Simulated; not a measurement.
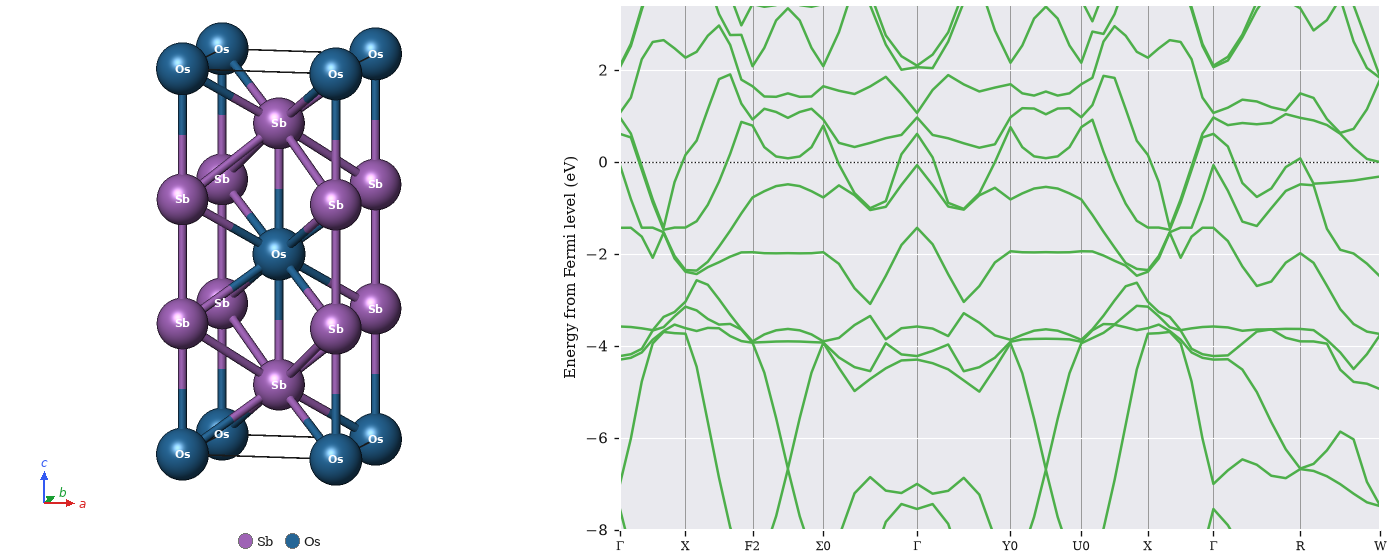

Band structure of Sb2Os, space group Immm, 3 atoms in the cell, a structure borrowed from another compound, beside the structure. Level of theory: DFT with r2SCAN, PAW plane waves, no spin polarisation, 10×10×10 k mesh, 500 eV cutoff, Fermi-Dirac smearing of 0.1 eV. Energies are counted from the Fermi level. The path runs straight from each named point to the next. The path has few k points, so lines between them are rough.

A metal: bands cross the Fermi level along this path. At R the nearest levels lie 0.49 eV below and 0.07 eV above the Fermi level.

The structure was built from a prototype or by substitution, so it need not be a known phase. The atoms aren't at rest in this cell (largest force 0.8 eV/Å), so the relaxed material can differ. The cell is at 17 GPa in this functional. Spin-orbit coupling is left out, which matters for Os.

Time and hardware: the run behind this (3 atoms in its input) took 68 s of wall time on one thread (processor not recorded). The program was a development build.
